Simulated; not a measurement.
Geometry relaxation, with input and output: Ti3Si (part 2 of 2)

Ti3Si (P6/mmm, 4 atoms in the cell); DFT PBE, scalar-relativistic, plane waves, PAW, no spin polarisation; cutoff 420 eV, 12×12×16 k-mesh, Gaussian smearing of 0.1 eV. The structure was made by a generator, so it may or may not be a known phase.

Geometry of the input (Å; fractional positions):
```
5.3492  0.0000  0.0000
-2.6746  4.6325  0.0000
0.0000  0.0000  2.7280
Ti 0.5000  0.5000  0.0000
Ti 0.5000  0.0000  0.0000
Ti -0.0000  0.5000  0.0000
Si 0.0000  0.0000  0.0000
```

```
basis re-selected at this cell: Δ(F+E_penalty+E_count) = -2.848e-5 eV, ΔP = -0.000 GPa vs the last step (what re-selecting the basis moved, of the pressure what is left beyond the Pulay correction that the steps carried, after the strain that the cell walked since its last selection, with what the two solves' SCF thresholds leave and, on support functions, any second-order correction that the steps lacked; it is no measure of the basis error at this ecutwfc). This SCF's stress stands 5.74e-3 GPa from its target on what of the cell is left free (relax.cell.stress_tol is 5.00e-2 GPa) and its largest allowed force component is 2.16e-29 eV/Å (relax.f_tol is 1.00e-2 eV/Å): within both
SCF converged after 7 iterations
Free energy (F): -8134.274224 eV
Harris-Foulkes:  -8134.274224 eV  (|F-HF|=0.00e0)
Internal energy: -8134.251990 eV  (E = F + TS)
E sigma→0 (E₀):  -8134.263107 eV
Entropy (-TS):   -0.022235 eV (-5.559 meV/atom)
Fermi energy:    12.278154 eV
--- Per-component energies (eV) ---
  E_band       = -476.540157
  E_kinetic    = 862.698942
  E_local      = -2926.395819  (includes V_loc(G=0)·N_el)
  E_nonlocal   = 53.897494
  E_hartree    = 1233.181380
  E_xc         = -348.517284
  E_vxc        = -413.844988  (∫ρ·V_xc dr)
  E_paw        = -3657.922069  (= ΣΔE_a)
  E_vpaw       = -519.258919  (= ΣTr[D̂ρ^β])
  E_aug_tail   = 0.000374  (compensation charges beyond the density's cutoff)
  E_ewald      = -3351.195009
  E_smearing   = -0.022235  (= −TS)
  E_closure    = -0.000000  (closes the sum)
  Σ components = -8134.274224   (vs F -8134.274224, Δ=0.00e0)
--- Forces (eV/Å), atoms counted from 1 ---
  atom   1  Ti     0.00000000     0.00000000     0.00000000
  atom   2  Ti     0.00000000    -0.00000000     0.00000000
  atom   3  Ti     0.00000000     0.00000000     0.00000000
  atom   4  Si    -0.00000000     0.00000000     0.00000000
  max |Σ_I F_I| component: 2.31e-29 eV/Å
--- Stress (GPa, compression-positive) ---
        0.001768      -0.000000       0.000000
        0.000000       0.001768       0.000000
        0.000000       0.000000      -0.005736
  P = ⅓ Tr σ = -0.0007 GPa (-0.007 kbar)
--- Band table (eV; the first three rows and the last of 171) ---
  k-point 0: bands = ["-44.2645", "-44.1059", "-44.1059", "-20.9938", "-20.7296", "-20.7296", "-20.2367", "-20.2236", "-20.1215", "-20.1215", "-20.0176", "-20.0176", "2.4668", "8.3760", "9.8152", "9.8152", "10.4922", "10.4922", "10.9289", "11.9045", "11.9045", "13.3799", "13.8267", "14.4303"]
  k-point 1: bands = ["-44.2612", "-44.1028", "-44.1028", "-20.9901", "-20.7264", "-20.7264", "-20.2491", "-20.2345", "-20.1447", "-20.1447", "-20.0156", "-20.0156", "2.5414", "8.4551", "9.8463", "9.8463", "10.5495", "10.5495", "10.9819", "12.0087", "12.0087", "12.7803", "14.3621", "14.3621"]
  k-point 2: bands = ["-44.2518", "-44.0941", "-44.0941", "-20.9792", "-20.7173", "-20.7173", "-20.3215", "-20.2283", "-20.2105", "-20.2105", "-20.0098", "-20.0098", "2.7636", "8.6806", "9.9352", "9.9352", "10.7025", "10.7025", "11.1277", "12.0466", "12.3291", "12.3291", "14.1216", "14.1216"]
  k-point 170: bands = ["-44.1016", "-44.1016", "-44.0248", "-20.7923", "-20.7923", "-20.7130", "-20.5581", "-20.5581", "-20.5543", "-20.2939", "-20.2939", "-20.0650", "7.0056", "7.8797", "10.4114", "10.4114", "10.5835", "10.5835", "11.9907", "11.9907", "12.5730", "12.5730", "12.6034", "13.6052"]
--- Relaxed structure (3 steps of the walk, 3 accepted, 1 SCFs on fresh bases) ---
  F+E_penalty+E_count = -8134.27422440 eV   max|allowed force component| = 2.156e-29 eV/Å   (the final SCF, on the basis selected at the relaxed cell)
  cell:  # Å, volume = 67.8424 Å³
    - [5.355854976447514, 0.0, 0.0]
    - [-2.677927488223757, 4.638306468588853, 0.0]
    - [0.0, 0.0, 2.730945101038906]
  atoms:
    - { symbol: Ti, position: [0.5, 0.5, 0.0] }
    - { symbol: Ti, position: [0.5000000000000001, 1.009582750910265e-35, 0.0] }
    - { symbol: Ti, position: [-5.551115123125783e-17, 0.5, 0.0] }
    - { symbol: Si, position: [-6.670307960600106e-36, 1.0474759372715085e-35, 0.0] }
```

## Trajectory as extended XYZ (Å, eV, eV/Å), 4 frames, from step=1 to step=4
```
4
Lattice="5.3492 0.0000 0.0000 -2.6746 4.6325 0.0000 0.0000 0.0000 2.7280" Properties=species:S:1:pos:R:3:forces:R:3 step=1 energy=-8134.27394 pressure_GPa=0.37
Ti    1.3373    2.3163    0.0000    0.0000   0.0000   0.0000
Ti    2.6746    0.0000    0.0000    0.0000   0.0000   0.0000
Ti   -1.3373    2.3163    0.0000    0.0000   0.0000   0.0000
Si    0.0000    0.0000    0.0000    0.0000   0.0000   0.0000
4
Lattice="5.3570 0.0000 0.0000 -2.6785 4.6393 0.0000 0.0000 0.0000 2.7321" Properties=species:S:1:pos:R:3:forces:R:3 step=2 energy=-8134.27417 pressure_GPa=-0.08
Ti    1.3392    2.3196    0.0000    0.0000   0.0000   0.0000
Ti    2.6785    0.0000    0.0000    0.0000   0.0000   0.0000
Ti   -1.3392    2.3196    0.0000    0.0000   0.0000   0.0000
Si    0.0000    0.0000    0.0000    0.0000   0.0000   0.0000
4
Lattice="5.3559 0.0000 0.0000 -2.6779 4.6383 0.0000 0.0000 0.0000 2.7309" Properties=species:S:1:pos:R:3:forces:R:3 step=3 energy=-8134.27420 pressure_GPa=-0.00
Ti    1.3390    2.3192    0.0000    0.0000   0.0000   0.0000
Ti    2.6779    0.0000    0.0000    0.0000   0.0000   0.0000
Ti   -1.3390    2.3192    0.0000    0.0000   0.0000   0.0000
Si    0.0000    0.0000    0.0000    0.0000   0.0000   0.0000
4
Lattice="5.3559 0.0000 0.0000 -2.6779 4.6383 0.0000 0.0000 0.0000 2.7309" Properties=species:S:1:pos:R:3:forces:R:3 step=4 energy=-8134.27422 pressure_GPa=-0.00
Ti    1.3390    2.3192    0.0000    0.0000   0.0000   0.0000
Ti    2.6779    0.0000    0.0000    0.0000   0.0000   0.0000
Ti   -1.3390    2.3192    0.0000    0.0000   0.0000   0.0000
Si    0.0000    0.0000    0.0000    0.0000   0.0000   0.0000
```

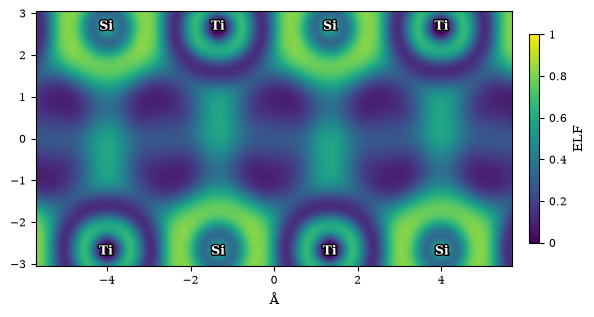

*Electron localisation function on the (101) plane of the conventional cell.*

Atoms in the plane: Ti and Si. Ti–Si (2.68 Å): the ELF is about 0.45 at the midpoint. The strong features right at Ti lie inside the PAW spheres (semicore, d or f shells) and say nothing about bonding. In a PAW calculation such maps are meaningful between the atoms, not at the nuclei.

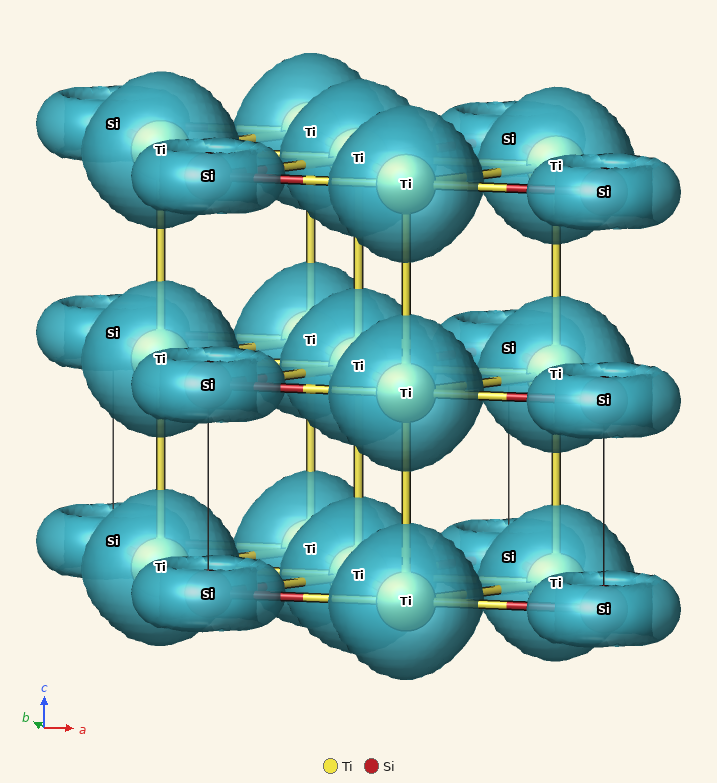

*Isosurface of the valence pseudo-density at 0.4 e/Å³ (cyan), seen slightly off an axis. Sticks mark near contacts. The outline is the cell set on symmetry axes.*

At this value the density breaks into separate islands; it holds about 70 % of the electrons treated as valence (semicore included). It is pinched off along the Ti–Ti (2.68 Å), Ti–Si (2.68 Å) and Ti–Ti (2.73 Å) contacts. On the grid the lowest density along these lines, outside the cores, is 0.26 e/Å³ (Ti–Ti, 2.68 Å), 0.28 e/Å³ (Ti–Si, 2.68 Å) and 0.22 e/Å³ (Ti–Ti, 2.73 Å).

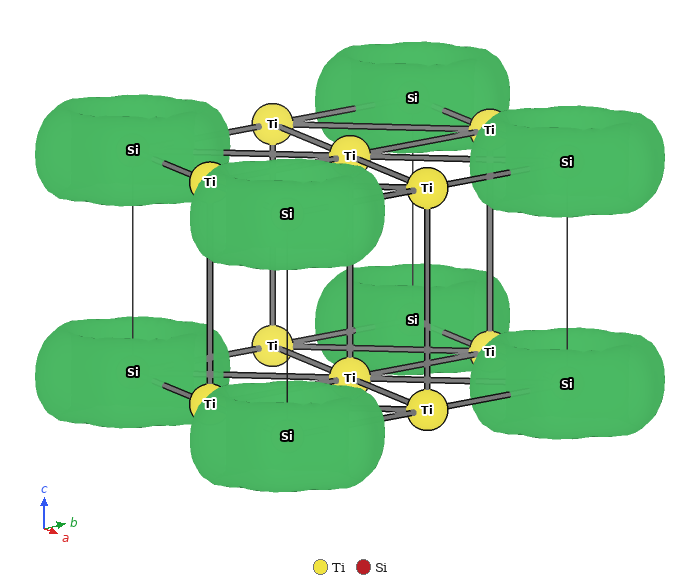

*Isosurface of the electron localisation function at 0.75 (green), seen slightly off an axis. Only the valence region is drawn (cores and ρ < 0.01 e/Å³ removed). Sticks mark near contacts. The outline is the cell set on symmetry axes.*

Profiles from the grid: Ti–Ti (2.68 Å): the ELF is about 0.25 at the midpoint (no localised pair between them). Ti–Si (2.68 Å): the ELF is about 0.45 at the midpoint.

Cost: the PBE cell relaxation behind this (4 atoms in its input) took 78 s of wall time on one thread of Intel Xeon at 2.7 GHz, with a peak memory of 0.55 GiB. The command was `dft run input.yaml --threads 1 --pin off --max-ram 2560MiB --backend cpu --events-out ev --progress --plain --runs-dir out`. The host was shared, so the time is rough. The program was a development build.
